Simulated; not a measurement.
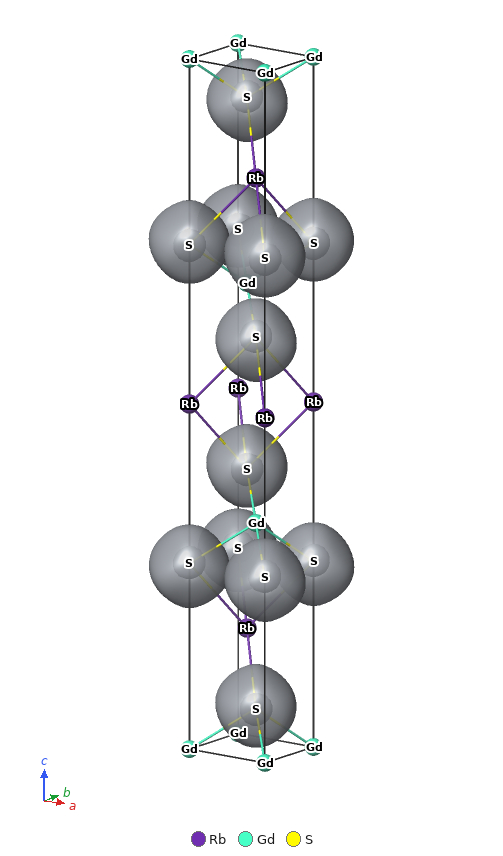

*RbGdS$_{2}$. Isosurface of the ELF at 0.7 (grey), seen slightly off an axis. Only the valence region is drawn (cores and ρ < 0.01 e/Å³ removed). Sticks mark near contacts.*

Space group R-3m; a generated structure, not necessarily the stable one; built by placing these elements on a known structure type; spin-polarised.

The calculation used DFT PBE, scalar-relativistic, plane waves, PAW.

Core electrons are frozen (PAW), and the valence fields are smoothed inside the atomic spheres.

```cif
data_structure
_symmetry_space_group_name_H-M 'P 1'
_symmetry_Int_Tables_number 1
_cell_length_a 4.1317
_cell_length_b 4.1317
_cell_length_c 23.0211
_cell_angle_alpha 90.000
_cell_angle_beta 90.000
_cell_angle_gamma 120.000
_cell_volume 340.35
loop_
_atom_site_label
_atom_site_type_symbol
_atom_site_fract_x
_atom_site_fract_y
_atom_site_fract_z
_atom_site_occupancy
Rb1 Rb 0.33333 0.66667 0.16667 1
Rb2 Rb 0.00000 0.00000 0.50000 1
Rb3 Rb 0.66667 0.33333 0.83333 1
Gd1 Gd 0.00000 0.00000 0.00000 1
Gd2 Gd 0.66667 0.33333 0.33333 1
Gd3 Gd 0.33333 0.66667 0.66667 1
S1 S 0.00000 0.00000 0.26905 1
S2 S 0.66667 0.33333 0.60238 1
S3 S 0.33333 0.66667 0.93571 1
S4 S 0.66667 0.33333 0.06429 1
S5 S 0.33333 0.66667 0.39762 1
S6 S 0.00000 0.00000 0.73095 1
```

Describe the localisation domains.

Answer. At this value the surface marks out six regions wrapped around S (the valence shell of each), counted in one cell of 12 atoms. Any copies at cell faces, edges or corners count once.

Values along some short contacts:
Gd–S (2.81 Å): the ELF peaks at about 0.85 in the valence shell of S, 0.8 Å from its nucleus, and drops to about 0.15 between the two atoms; no shared electron pair shows on this line. Rb–S (3.35 Å): the ELF peaks at about 0.85 in the valence shell of S, 0.9 Å from its nucleus, and drops to about 0.05 between the two atoms: a largely ionic contact.

Run time: the PBE cell relaxation behind this (4 atoms in its input) needed 30 s (wall time) on 2 threads of AMD EPYC 9R45 (Zen 5), with a peak memory of 0.76 GiB. Launch command: `dft run input.yaml --threads 2 --pin off --max-ram 5632MiB --backend cpu --events-out ev --progress --plain --runs-dir out`. The host was shared, and the program was a development build.
